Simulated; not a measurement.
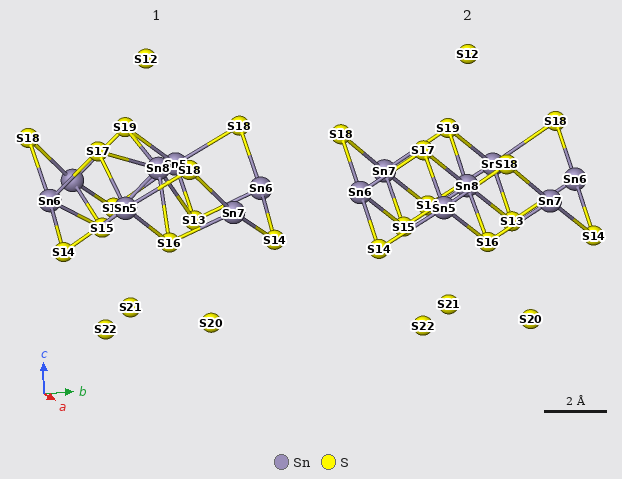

Two geometries of solid Sn8S15 (a generated structure, set up in P1) (coarse preliminary run), drawn at one scale. One is the start of a relaxation, the other its converged end. The picture is a ball-and-stick view of the atoms within 5.0 Å of the atom that moves most (axes of the larger cell on standard axes (2 times the calculation's cell) (origin shifted)), seen slightly off an axis.

Theory: DFT PBE+D3(BJ), scalar-relativistic, plane waves, PAW. Settings: plane-wave cutoff 420 eV; k-point mesh 2 × 2 × 1; occupations gaussian; smearing width 0.1 eV; mesh shifted by (0.5, 0.5, 0); no spin polarisation; cell and atoms relaxed; force threshold 0.04 eV/Å; at most 50 steps.

Which geometry has the lower energy?

Structure 1 is the relaxed one. Case: 1 of 16 S atoms taken out at random. Sn8 moves most relative to the cell: 0.73 Å roughly along [1 2 3]. By element the largest moves are Sn 0.73 Å, S 0.49 Å. The drawn cell changes at constant volume: a 12.708 → 12.852 Å (+1.1 %), b 7.337 → 7.259 Å (−1.1 %), c 11.653 → 11.656 Å (0.0 %), α 90.0° → 90.9°, β 90.0° → 90.5°, γ 90.0° → 92.2°. Some distances before and after: Sn8–S16 2.583 → 2.896 Å, Sn8–S13 2.606 → 2.897 Å, Sn8–S15 2.569 → 2.782 Å, Sn8–S17 2.581 → 2.734 Å. Bond angles that change, for instance: S13–Sn8–S17 179.2° → 151.2°, S16–Sn8–S19 178.3° → 151.2°, S13–Sn6–S17 179.9° → 157.5°. The space group (tolerance 0.01 Å) goes from P1 (No. 1) to Cm (No. 8). After 10 accepted moves (14 points after the start) the energy has fallen by 0.586 eV per cell of the calculation. Largest force component: 0.58 eV/Å at the start, 0.018 eV/Å at the end. Pressure: 0.06 GPa at the start and 0.01 GPa at the end. The line search rejected the trial steps at points 1, 9, 12 of the run, counted from 0. At 1 point the geometry stayed and the basis and grid were re-selected for the new cell (energy shift of 0.6 meV per cell of the calculation at most each time).

Time and hardware: the PBE+D3(BJ) cell relaxation behind this (23 atoms in its input) took 89 s of wall time on 4 threads of Intel Xeon Platinum 8259CL (Skylake/Cascade Lake), with a peak memory of 1.1 GiB. Launch command: `dft run input.yaml --threads 4 --pin off --max-ram 9216MiB --backend cpu --events-out ev --progress --plain --runs-dir out`. The host was shared with other jobs. The program was a development build.
